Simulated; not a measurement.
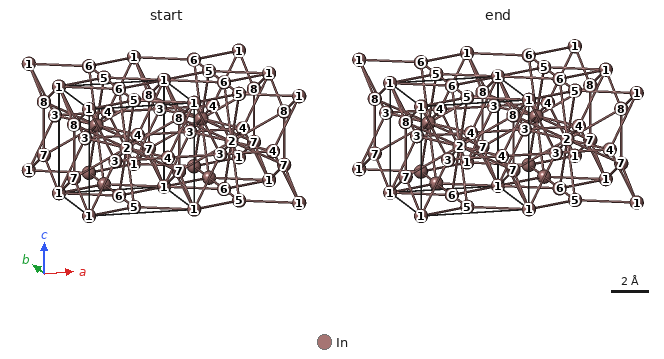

The structure of a crystal of In (a generated structure, set up in Pm-3n) before (left) and after (right) a relaxation, at one scale.

The picture is a ball-and-stick view of the cell of the calculation, repeated 2 × 2 × 1 with one cell outlined, seen slightly off an axis.

Phase: A15.

All numbers below come from an electronic-structure code, DFT, PBE, plane waves (420 eV) with PAW, scalar-relativistic. (plane-wave cutoff 420 eV; k-point mesh 5 × 5 × 5; occupations fermi dirac; smearing width 0.1 eV; no spin polarisation; cell and atoms relaxed; force threshold 0.01 eV/Å; at most 60 steps)

Q: What changed between the two?

A: The atoms keep their places relative to the cell (all moves are under 0.005 Å). Cell: a = b = c 5.936 → 6.092 Å (+2.6 %). Volume +8.1 %. Some distances before and after: In1–In3 3.318 → 3.405 Å, In3–In4 2.968 → 3.046 Å. The space group stays Pm-3n (No. 223). Over 3 accepted moves (5 points after the start) the energy falls by 19.5 meV per atom. All forces vanish by symmetry, so only the cell relaxes. Pressure: 3.20 GPa at the start and 0.00 GPa at the end. At 2 points the geometry stayed and the basis and grid were re-selected for the new cell (energy shift of 0.5 meV per atom at most each time). The run took of the order of 80 core-seconds on a shared host.
